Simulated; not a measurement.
## Geometry relaxation, with input and output: C (part 2 of 2)

C (P6/mmm, 1 atom in the cell); DFT, PBE, PAW with the program's default frozen-core files, scalar-relativistic, no spin polarisation; cutoff 420 eV, 24×24×22 k-mesh, Fermi–Dirac smearing of 0.1 eV. Its volume is 0.65 times that of the source entry. It belongs to a series of runs on one base structure; here: shape and atoms relaxed at 0.65 of the volume.

Geometry of the input (Å; fractional positions):
```
1.7681  0.0000  0.0000
-0.8840  1.5312  0.0000
0.0000  0.0000  1.3582
C  0.0000  0.0000  0.0000
```

## Output, continued
```
SCF iter   1: F=—  HF=-246.657405 eV  |F-HF|=—  |Δ(HF+E_count)|=         —  Δρ=3.29e-4  dr2=1.71e-6  ethr=4.00e-8  ⟨swp⟩=1.8  Hψ=39426  notcnv=0
preconditioner: auto → none  [metal: Δε(μ)=0.037 eV  Ē_g=32.994 eV  σ=0.100 eV  W_gap=0.09  n_scr=0 (ndim 8)  ℏωp=38.7 eV  f_vac=0.000  D(μ)=0.15/eV (n_scr^D=0)]
SCF iter   2: F=—  HF=-246.657403 eV  |F-HF|=—  |Δ(HF+E_count)|=   2.15e-6  Δρ=1.37e-4  dr2=2.88e-7  ethr=4.00e-8  ⟨swp⟩=1.0  Hψ=4392  notcnv=0
SCF iter   3: F=-246.657403 eV  HF=-246.657403 eV  |F-HF|=1.09e-10  |Δ(HF+E_count)|=   1.14e-7  Δρ=4.22e-6  dr2=8.72e-11  ethr=2.50e-9  ⟨swp⟩=6.0  Hψ=13930  notcnv=0
SCF 8 converged in 3 iterations: F = -246.657403 eV  dr2 = 8.72e-11
relax step   8: F+E_penalty+E_count = -246.65740309 eV  Δ(F+E_penalty+E_count) = -3.299e-5 eV  max|allowed force component| = 0.000e0 eV/Å  Δτ_max = 0.0000 Å  P = +309.583 GPa  Ω = 3.677 Å³  energy of the carried Pulay correction = +9.296e-6 eV  fix = [volume]  reactions: volume +309.583 GPa  (3 SCF iters, accepted)
iter 1 solved again at ethr=3.27e-8 eV; its pass at ethr=3.10e-3 eV (dr2=1.31e-6 eV) is discarded
SCF iter   1: F=—  HF=-246.657380 eV  |F-HF|=—  |Δ(HF+E_count)|=         —  Δρ=1.02e-5  dr2=5.32e-10  ethr=3.27e-8  ⟨swp⟩=2.0  Hψ=44389  notcnv=0
preconditioner: auto → none  [metal: Δε(μ)=0.036 eV  Ē_g=32.994 eV  σ=0.100 eV  W_gap=0.09  n_scr=0 (ndim 8)  ℏωp=38.7 eV  f_vac=0.000  D(μ)=0.15/eV (n_scr^D=0)]
SCF iter   2: F=—  HF=-246.657379 eV  |F-HF|=—  |Δ(HF+E_count)|=   1.56e-6  Δρ=5.26e-6  dr2=1.35e-10  ethr=7.29e-12  ⟨swp⟩=3.1  Hψ=15463  notcnv=0
SCF iter   3: F=-246.657379 eV  HF=-246.657379 eV  |F-HF|=1.14e-13  |Δ(HF+E_count)|=  2.05e-10  Δρ=2.87e-7  dr2=6.14e-13  ethr=3.38e-12  ⟨swp⟩=2.8  Hψ=14739  notcnv=0
SCF 9 converged in 3 iterations: F = -246.657379 eV  dr2 = 6.14e-13
relax step   9: F+E_penalty+E_count = -246.65737870 eV  Δ(F+E_penalty+E_count) = +2.439e-5 eV  max|allowed force component| = 0.000e0 eV/Å  Δτ_max = 0.0000 Å  P = +309.582 GPa  Ω = 3.677 Å³  fix = [volume]  reactions: volume +309.582 GPa  stress off target by 9.81e-3 GPa on what of the cell is left free  SCF on the basis re-selected at this cell (its energy is not comparable with the rows above)  (3 SCF iters)
```

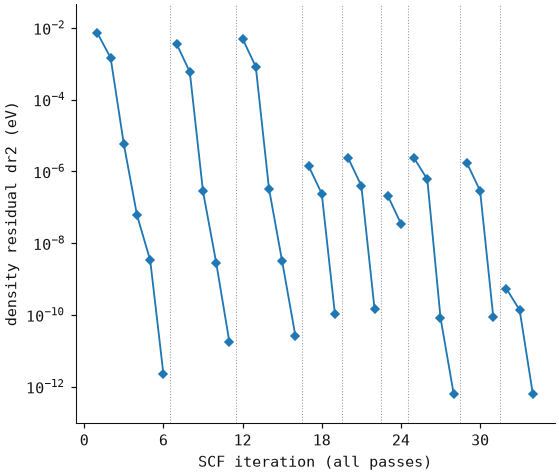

**Figure 1.** Convergence of the self-consistent field: density residual dr2 against the SCF iteration. The dotted lines part the SCF passes of the relaxation: geometry steps, rejected trials and re-solves on a re-selected basis. The 9 passes take 2 to 6 iterations each, 34 in all.

```
basis re-selected at this cell: Δ(F+E_penalty+E_count) = +2.439e-5 eV, ΔP = -0.001 GPa vs the last step (what re-selecting the basis moved, of the pressure what is left beyond the Pulay correction that the steps carried, after the strain that the cell walked since its last selection, with what the two solves' SCF thresholds leave and, on support functions, any second-order correction that the steps lacked; it is no measure of the basis error at this ecutwfc). This SCF's stress stands 9.81e-3 GPa from its target on what of the cell is left free (relax.cell.stress_tol is 2.70e-1 GPa) and its largest allowed force component is 0.00e0 eV/Å (relax.f_tol is 5.00e-3 eV/Å): within both
SCF converged after 3 iterations
Free energy (F): -246.657379 eV
Harris-Foulkes:  -246.657379 eV  (|F-HF|=1.14e-13)
Internal energy: -246.652502 eV  (E = F + TS)
E sigma→0 (E₀):  -246.654940 eV
Entropy (-TS):   -0.004877 eV (-4.877 meV/atom)
Fermi energy:    24.182430 eV
--- Per-component energies (eV) ---
  E_band       = 49.296148
  E_kinetic    = 102.871884
  E_local      = -17.039321  (includes V_loc(G=0)·N_el)
  E_nonlocal   = 29.044651
  E_hartree    = 3.056918
  E_xc         = -51.963065
  E_vxc        = -64.822735  (∫ρ·V_xc dr)
  E_paw        = -99.416051  (= ΣΔE_a)
  E_vpaw       = -6.872176  (= ΣTr[D̂ρ^β])
  E_aug_tail   = 0.000007  (compensation charges beyond the density's cutoff)
  E_ewald      = -213.207526
  E_smearing   = -0.004877  (= −TS)
  E_closure    = 0.000000  (closes the sum)
  Σ components = -246.657379   (vs F -246.657379, Δ=0.00e0)
--- Forces (eV/Å), atoms counted from 1 ---
  atom   1  C     -0.00000000     0.00000000     0.00000000
  max |Σ_I F_I| component: 1.03e-33 eV/Å
--- Stress (GPa, compression-positive) ---
      309.576642      -0.000000       0.000000
       -0.000000     309.576642       0.000000
        0.000000       0.000000     309.591357
  P = ⅓ Tr σ = 309.5815 GPa (3095.815 kbar)
--- Band table (eV; the first three rows and the last of 732) ---
  k-point 0: bands = ["-5.2913", "37.2654", "37.2654", "41.6038", "57.9059", "63.0024"]
  k-point 1: bands = ["-5.1786", "37.3596", "37.3596", "40.4054", "59.2405", "63.1381"]
  k-point 2: bands = ["-4.8409", "37.5818", "37.6391", "37.6391", "62.4389", "63.5449"]
  k-point 731: bands = ["17.8472", "22.4864", "22.4864", "35.1992", "38.5897", "38.5897"]
--- Relaxed structure (7 steps of the walk, 7 accepted, 2 SCFs on fresh bases) ---
  F+E_penalty+E_count = -246.65737870 eV   max|allowed force component| = 0.000e0 eV/Å   (the final SCF, on the basis selected at the relaxed cell)
  cell:  # Å, volume = 3.6768 Å³
    - [1.6967809516426369, 2.770376599562565e-11, 0.0]
    - [-0.8483904758453105, 1.4694554087662066, 0.0]
    - [0.0, 0.0, 1.4746646357259978]
  atoms:
    - { symbol: C, position: [0.0, 0.0, 0.0] }
```

## File rho_z.tsv
```
# z_ang	rho[e/angstrom^3]
# format = dft-planar-average/11
# lattice	1.696780952	0.000000000	0.000000000
# lattice	-0.848390476	1.469455409	0.000000000
# lattice	0.000000000	0.000000000	1.474664636
# sites	1
# site	6	0.000000000	0.000000000	0.000000000
0.000000	1.317595e0
0.147466	1.283395e0
0.294933	1.176259e0
0.442399	1.020278e0
0.589866	8.846654e-1
0.737332	8.320991e-1
0.884799	8.846654e-1
1.032265	1.020278e0
1.179732	1.176259e0
1.327198	1.283395e0
```

## File v_z.tsv
```
# z_ang	v_es[eV]	v_tot[eV]
# format = dft-planar-average/11
# xc	pbe
# density_cutoff_ev	1680
# datasets	C=:simpson_from_first_knot:soft
# lattice	1.696780952	0.000000000	0.000000000
# lattice	-0.848390476	1.469455409	0.000000000
# lattice	0.000000000	0.000000000	1.474664636
# sites	1
# site	6	0.000000000	0.000000000	0.000000000
0.000000	-9.124677e0	-2.654088e1
0.147466	-6.632542e0	-2.382468e1
0.294933	-3.915323e-1	-1.697973e1
0.442399	7.160008e0	-8.523489e0
0.589866	1.318536e1	-1.667067e0
0.737332	1.534986e1	8.036569e-1
0.884799	1.318536e1	-1.667067e0
1.032265	7.160008e0	-8.523489e0
1.179732	-3.915323e-1	-1.697973e1
1.327198	-6.632542e0	-2.382468e1
```

## Trajectory as extended XYZ (Å, eV, eV/Å), 9 frames, from step=1 to step=9
```
1
Lattice="1.7681 0.0000 0.0000 -0.8840 1.5312 0.0000 0.0000 0.0000 1.3582" Properties=species:S:1:pos:R:3:forces:R:3 step=1 energy=-246.40689 pressure_GPa=363.47
C     0.0000    0.0000    0.0000    0.0000   0.0000   0.0000
1
Lattice="1.7374 0.0000 0.0000 -0.8687 1.5047 0.0000 0.0000 0.0000 1.4065" Properties=species:S:1:pos:R:3:forces:R:3 step=2 energy=-246.59943 pressure_GPa=335.09
C     0.0000    0.0000    0.0000    0.0000   0.0000   0.0000
1
Lattice="1.6988 0.0000 0.0000 -0.8494 1.4712 0.0000 0.0000 0.0000 1.4711" Properties=species:S:1:pos:R:3:forces:R:3 step=3 energy=-246.65669 pressure_GPa=310.53
C     0.0000    0.0000    0.0000    0.0000   0.0000   0.0000
1
Lattice="1.6981 0.0000 0.0000 -0.8491 1.4706 0.0000 0.0000 0.0000 1.4724" Properties=species:S:1:pos:R:3:forces:R:3 step=4 energy=-246.65675 pressure_GPa=310.13
C     0.0000    0.0000    0.0000    0.0000   0.0000   0.0000
1
Lattice="1.6972 0.0000 0.0000 -0.8486 1.4699 0.0000 0.0000 0.0000 1.4739" Properties=species:S:1:pos:R:3:forces:R:3 step=5 energy=-246.65678 pressure_GPa=309.65
C     0.0000    0.0000    0.0000    0.0000   0.0000   0.0000
1
Lattice="1.6975 0.0000 0.0000 -0.8487 1.4701 0.0000 0.0000 0.0000 1.4734" Properties=species:S:1:pos:R:3:forces:R:3 step=6 energy=-246.65678 pressure_GPa=309.79
C     0.0000    0.0000    0.0000    0.0000   0.0000   0.0000
1
Lattice="1.6975 0.0000 0.0000 -0.8487 1.4701 0.0000 0.0000 0.0000 1.4734" Properties=species:S:1:pos:R:3:forces:R:3 step=7 energy=-246.65737 pressure_GPa=309.96
C     0.0000    0.0000    0.0000    0.0000   0.0000   0.0000
1
Lattice="1.6968 0.0000 0.0000 -0.8484 1.4695 0.0000 0.0000 0.0000 1.4747" Properties=species:S:1:pos:R:3:forces:R:3 step=8 energy=-246.65740 pressure_GPa=309.58
C     0.0000    0.0000    0.0000    0.0000   0.0000   0.0000
1
Lattice="1.6968 0.0000 0.0000 -0.8484 1.4695 0.0000 0.0000 0.0000 1.4747" Properties=species:S:1:pos:R:3:forces:R:3 step=9 energy=-246.65738 pressure_GPa=309.58
C     0.0000    0.0000    0.0000    0.0000   0.0000   0.0000
```

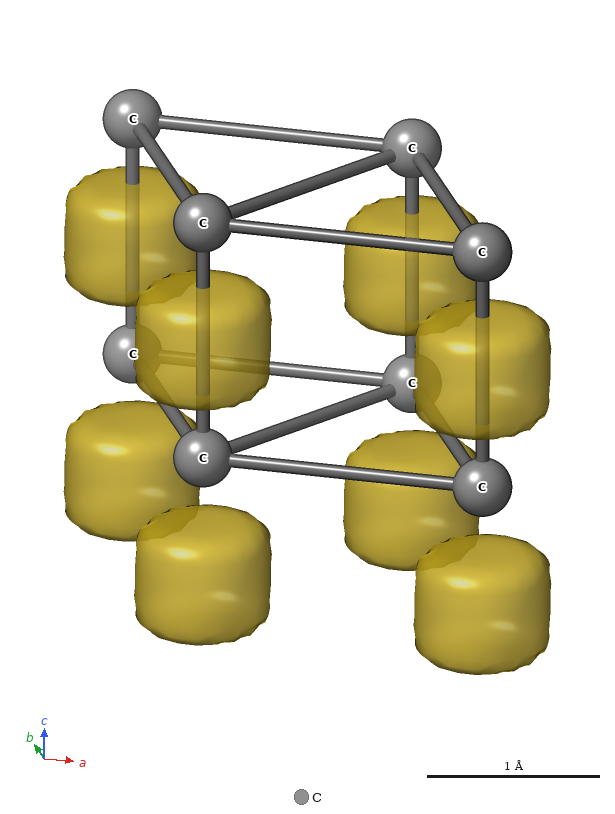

**Figure 2.** Isosurface of the electron localisation function at 0.7 (yellow), seen at an oblique angle. Only the valence region is drawn (cores and ρ < 0.01 e/Å³ removed). Sticks mark near contacts. The outline is the cell set on symmetry axes. Values along some short contacts: C–C (1.70 Å): the ELF peaks at about 0.65 between the atoms. The plotted fields are those of the smooth pseudo-waves, so they aren't physical inside the PAW spheres.

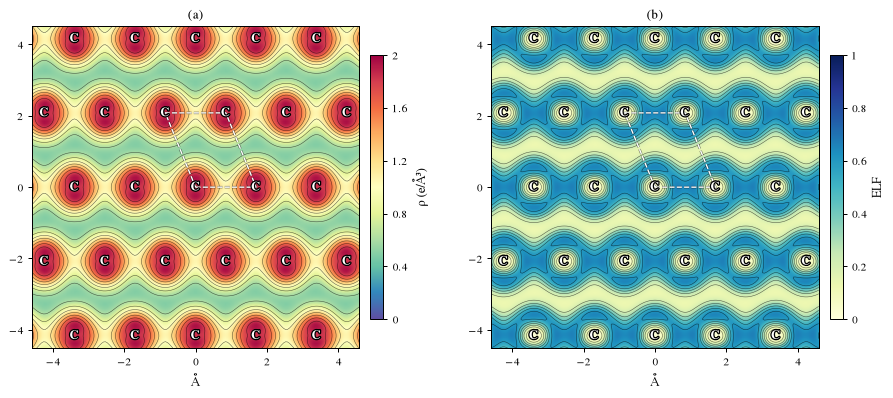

**Figure 3.** (a) valence electron density; (b) ELF on the (101̄) plane of the conventional cell. C–C (1.70 Å): ρ is about 1.1 e/Å³ halfway; the ELF peaks at about 0.65 between the atoms. Away from the nuclei the density in this plane falls to 0.49 e/Å³ at its lowest.

## Summary

- outcome: converged
- space group (tolerance 0.01 Å): P6/mmm (191)
- electrons treated: 4
- free energy: −246.6574 eV
- Fermi energy: 24.182 eV
- pressure: 309.58 GPa
- final volume: 3.68 Å³
- largest force (length of the vector) at the end: under 0.001 eV/Å
- final cell: a = 1.697 Å, b = 1.697 Å, c = 1.475 Å, α = 90.00°, β = 90.00°, γ = 120.00°
- wall time: 13 s
- peak memory: 0.35 GiB

## Notes

The cell is under a pressure of 310 GPa at this level, so it is not at its volume of zero pressure.

Hardware: one thread of Intel Xeon Platinum 8488C (Sapphire Rapids). The host was shared, and the program was a development build.
